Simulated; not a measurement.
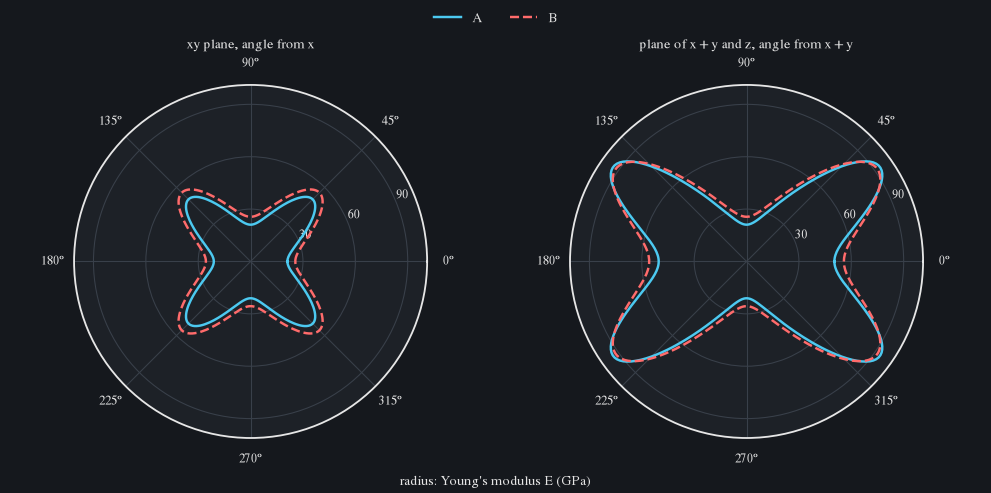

The figure compares two calculations of the directional Young's modulus. The first is for LiF, space group F-43m (No. 216) (cell built by us, not taken from a database).

Cell as given: a = 2.962 Å, b = 2.962 Å, c = 2.962 Å, α = 60.00°, β = 60.00°, γ = 60.00°; 2 atoms.

Calculation: elastic stress-strain coefficients at zero temperature from small strains of the given cell, Voigt order xx yy zz yz xz xy, Cartesian axes of the cell vectors; plane waves with PAW datasets, Γ-centred k mesh. Level: r2SCAN with D3(BJ), no spin polarisation.

- wave cutoff: 500 eV
- k mesh: 10×10×10
- occupations: fixed
- ions: relaxed
- strain amplitude: 0.002

In the second, the cell is expanded by 5.3 % in volume, to 9.67 Å³/atom.

Question: Which of A and B is the second calculation, and what did the change do?

Answer: B. The bulk modulus falls from 75.4 to 61.2 GPa (−19 %), the shear modulus rises from 19.3 to 21.0 GPa (+8.8 %), the least Young's modulus over all directions rises from 21.1 to 25.6 GPa (+21 %) and the largest falls from 93.6 to 91.8 GPa (−1.9 %). The shift of the bulk modulus amounts to a pressure derivative K′ = −d ln K/d ln V of 4.07.

For both, limits of the calculation: dispersion damping borrowed.

Cost: of two timed runs behind this (r2SCAN+D3(BJ) elastic-constant; inputs of 2 atoms), the shorter took 2 min of wall time and the longer 2.1 min, on one thread of Arm Neoverse N1. Launch command: `dft run input.yaml --threads 1 --pin off --max-ram 2560MiB --backend cpu --events-out ev --progress --plain --runs-dir out`. The hosts were shared, so the times are rough. The program was a development build.
